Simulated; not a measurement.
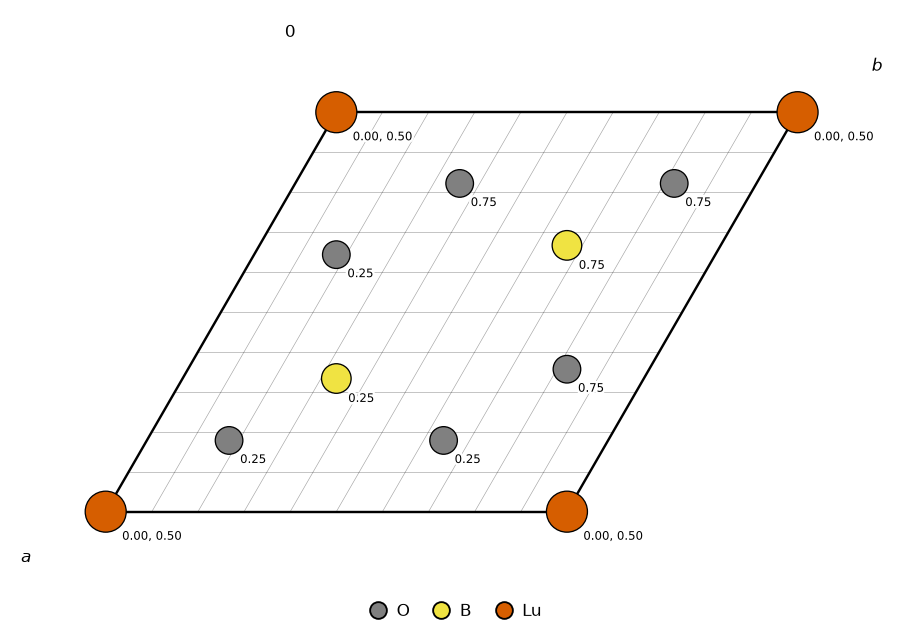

Plan of a unit cell projected along c (a down the page, b across); the numbers are heights as fractions of c, and atoms on the cell's edges are repeated. The grid marks tenths of a and b. Source: coordinates from a relaxation (final pressure about 20 GPa) with DFT, PAW plane waves, pbe; the starting structure was generated, so it need not be a known form of this composition. Symmetry computed with spglib at a tolerance of 0.002 Å; standard conventional cell.

a = 5.019 Å, b = 5.019 Å, c = 5.897 Å, α = 90.00°, β = 90.00°, γ = 120.00°.

Q: What does the cell contain?

A: 6 O, 2 B, 2 Lu: LuBO3, Z = 2.

Q: Which space group?

A: P6_3/mmc (No. 194), primitive hexagonal.

Q: Give the independent sites, coordinates to two places.

A:
| atom | site | symmetry | x | y | z |
| --- | --- | --- | --- | --- | --- |
| O | 6h | mm2 | 0.18 | 0.36 | 0.75 |
| B | 2d | -6m2 | 0.33 | 0.67 | 0.75 |
| Lu | 2a | -3m. | 0.00 | 0.00 | 0.50 |

The run behind this (10 atoms in its input) took 4.7 min on 2 threads of AMD EPYC 7R43 (Zen 3), with a peak memory of 0.64 GiB. The host was shared, so the time is rough. The program was a development build.
